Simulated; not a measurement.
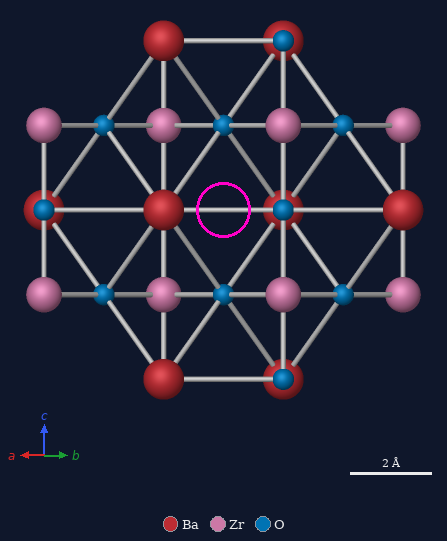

Perfect BaZrO3. Style: ball-and-stick. Shown: the atoms within 5.4 Å of one point, in a slice 4.2 Å thick across the line of sight, along [110].

Level of theory: DFT, PBEsol, PAW, plane waves. Settings: plane-wave cutoff 420 eV; k-point mesh 1 × 1 × 1; mesh shifted by (0.25, 0.25, 0.25); collinear spin. Fermi-Dirac smearing of 0.01 eV. The axes drawn are those of the host's conventional cell.

An extra lithium atom is put between the host's atoms (an interstitial) at the ringed place, in charge state 0. The supercell has 40 sites, and the atoms are relaxed at the host's cell.

### Predict the relaxed surroundings of the defect.

The Li atom starts with 4 O at 2.09 Å, 2 Ba at 2.09 Å around its place and ends with 4 O at 1.97 to 1.98 Å. Of the host's atoms, a barium atom moves furthest from its site, by 0.35 Å. The cell's net moment is 1.00 μB.

The relaxed defect, seen from the same direction:

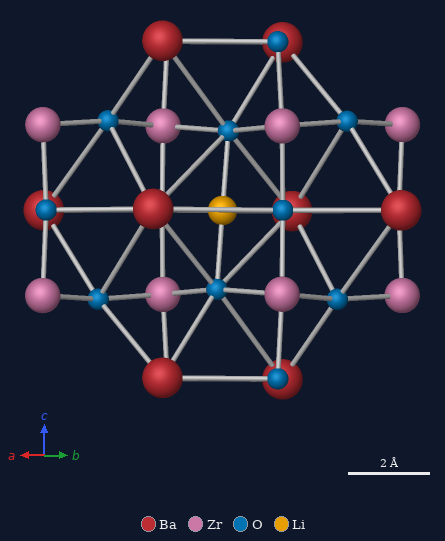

Limits of the set-up: the periodic images lie only 8.4 Å apart, so the values are limited by the cell's size.

Run time: the PBEsol relaxation behind this (41 atoms in its input) took 2 min of wall time on 8 threads of Intel Xeon Platinum 8259CL. The command was `dft run in.yaml --threads 8 --pin off --max-ram 13300MiB --runs-dir r --events-out ev --progress --plain`. The machine was shared with other jobs. The program was a development build.
